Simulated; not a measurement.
# InGa$_{5}$P$_{6}$: what the fields show

Input

```
crystal:
  lattice:
    - [3.9406925254, 0.0, 0.0]
    - [0.0, 3.9406925254, 0.0]
    - [0.0, 0.0, 16.7971378696]
  atoms:
    - { symbol: In, position: [0.5, 0.5, 0.5] }
    - { symbol: Ga, position: [0.0, 0.0, 0.6754849555] }
    - { symbol: Ga, position: [0.0, 0.0, 0.3245150445] }
    - { symbol: Ga, position: [0.5, 0.5, 0.1621912644] }
    - { symbol: Ga, position: [0.0, 0.0, 0.0] }
    - { symbol: Ga, position: [0.5, 0.5, 0.8378087356] }
    - { symbol: P, position: [0.5, 0.0, 0.404823861] }
    - { symbol: P, position: [0.0, 0.5, 0.243293861] }
    - { symbol: P, position: [0.5, 0.0, 0.0810859953] }
    - { symbol: P, position: [0.0, 0.5, 0.9189140047] }
    - { symbol: P, position: [0.5, 0.0, 0.756706139] }
    - { symbol: P, position: [0.0, 0.5, 0.595176139] }
basis:
  ecutwfc: 420
kpoints:
  mp_grid: { grid: [8, 8, 2] }
  band_path:
    path:
      - [[0.0, 0.0, 0.0], [0.0, 0.5, 0.0], [0.5, 0.5, 0.0], [0.0, 0.0, 0.0], [0.0, 0.0, 0.5], [0.0, 0.5, 0.5], [0.5, 0.5, 0.5], [0.0, 0.0, 0.5]]
      - [[0.0, 0.5, 0.0], [0.0, 0.5, 0.5]]
      - [[0.5, 0.5, 0.0], [0.5, 0.5, 0.5]]
    npoints: 10
hamiltonian:
  xc: pbe
scf:
  occupations: { method: gaussian, width: 0.02 }
  n_extra_bands: 30
output:
  forces: true
  stress: true
  eigenvalues: true
  populations: true
  dos: { projected: true, de: 0.02, nscf_kmesh: { grid: [12, 12, 3] } }
  bader: false
  write_density: true
  write_potential: true
  elf: true
  volumetric_format: npy
```

Run with:

```sh
dft run input.yaml --threads 1 --pin off --max-ram 2560MiB --backend cpu --events-out ev --progress --plain --runs-dir out
```

Below, planes, directions and counts refer to the conventional cell (a = 3.94 Å, b = 3.94 Å, c = 16.80 Å, α = 90.00°, β = 90.00°, γ = 90.00°).

Space group P-4m2; a structure generated by program, which may or may not match a known phase.

These are results of DFT PBE, scalar-relativistic, plane waves, PAW, not measurements.

The density is the valence pseudo-density of a PAW calculation; it isn't the true density close to the nuclei.

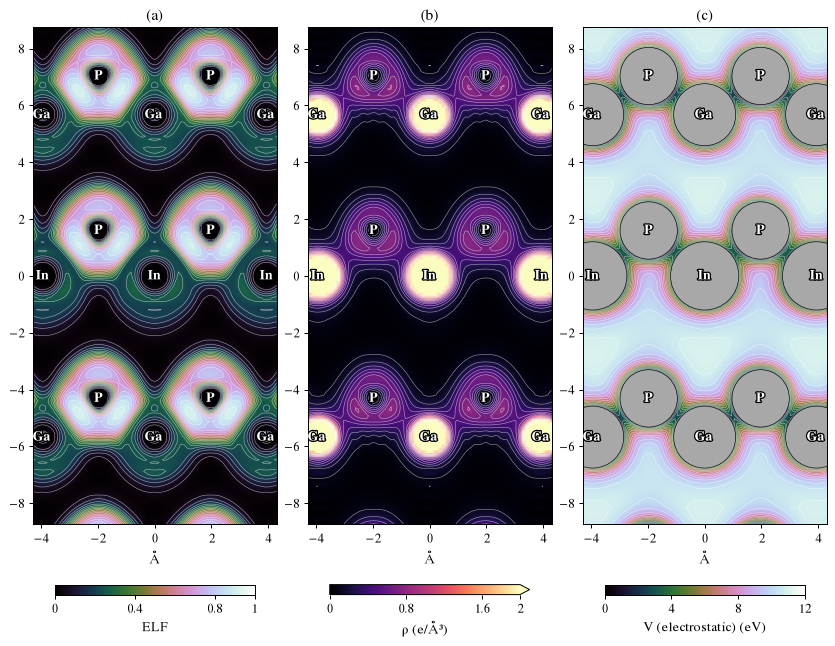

Figure 1. (a) electron localisation function; (b) valence electron density; (c) electrostatic potential energy of an electron on the (010) plane of the conventional cell. Grey discs cover the atomic cores in the potential map.

Q: What do the fields say about this system?

A: The plane passes through In, Ga and P nuclei.
Ga–P (2.40 Å): ρ is about 0.52 e/Å³ halfway; the ELF peaks at about 0.90 in the valence shell of P, 0.9 Å from its nucleus, and is about 0.75 at the midpoint.
In–P (2.54 Å): the density is about 0.46 e/Å³ at the midpoint; the ELF peaks at about 0.90 in the valence shell of P, 0.9 Å from its nucleus, and is about 0.55 at the midpoint.
The density dies away to nearly zero in the voids.
Outside the cores the potential energy rises away from the atoms and is highest about 2.4 Å from the nearest atoms; its zero is arbitrary.

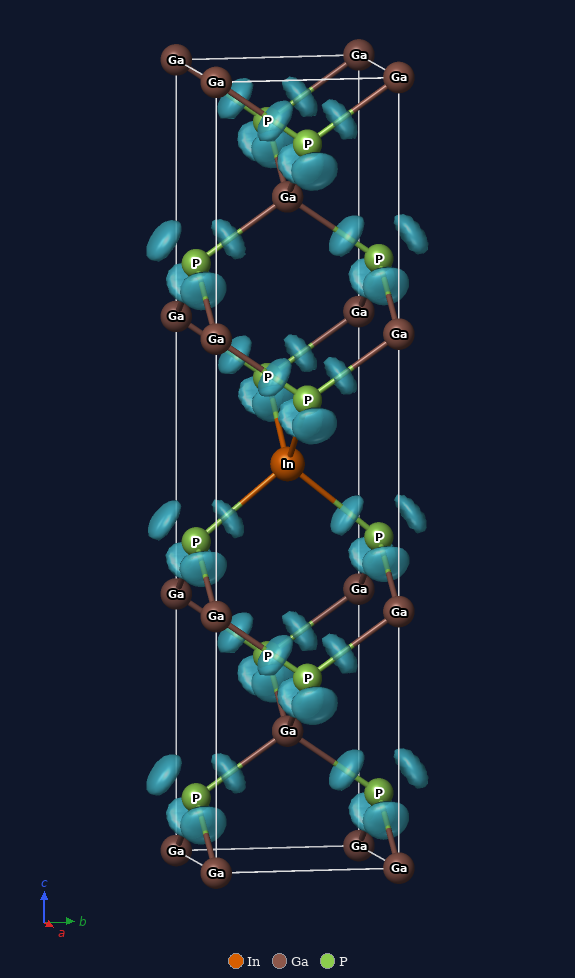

Figure 2. Isosurface of the ELF at 0.85 (cyan), seen slightly off an axis. Core shells and regions of very low density are left out. Sticks mark near contacts.

Q: Identify the bonds, lone pairs and shells in this picture.

A: The ELF exceeds this value in 20 lobes of the valence shell of P pointing towards Ga (polar bonds) and four lobes of the valence shell of P pointing towards In (polar bonds), counted in one cell of 12 atoms. Regions shared between cells count once.


Ga–P (2.39 Å): the ELF peaks at about 0.90 in the valence shell of P, 0.9 Å from its nucleus, and is about 0.75 at the midpoint.

Q: Metal or insulator at this level of theory?

A: It is gapped, with a Kohn–Sham gap of 1.2 eV at the computed k-points, an upper bound to the gap of this method.

The PBE single point behind this (12 atoms in its input) took 8.8 min of wall time on one thread of Intel Xeon at 2.5 GHz (Skylake/Cascade Lake), with a peak memory of 1.4 GiB. The host was shared, and the program was a development build.
